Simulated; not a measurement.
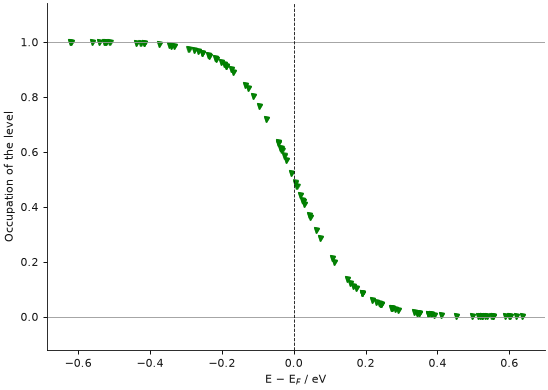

Occupations of the one-electron levels of the k mesh against their energy, from a run on FeS, space group F-43m (No. 216), 2 atoms in the cell, with the program.

Which smearing scheme was used (Fermi-Dirac, Gaussian, Methfessel-Paxton or cold), and about what width?

Answer. Fermi-Dirac smearing with a width of 0.08 eV. The occupations stay between 0 and 1 and have long exponential tails; the slope at the Fermi level is 1/(4 × width).

The run behind this (2 atoms in its input) took 85 s on one thread of Intel Xeon Platinum 8488C (Sapphire Rapids), with a peak memory of 0.6 GiB. The host was shared with other jobs. The program was a development build.
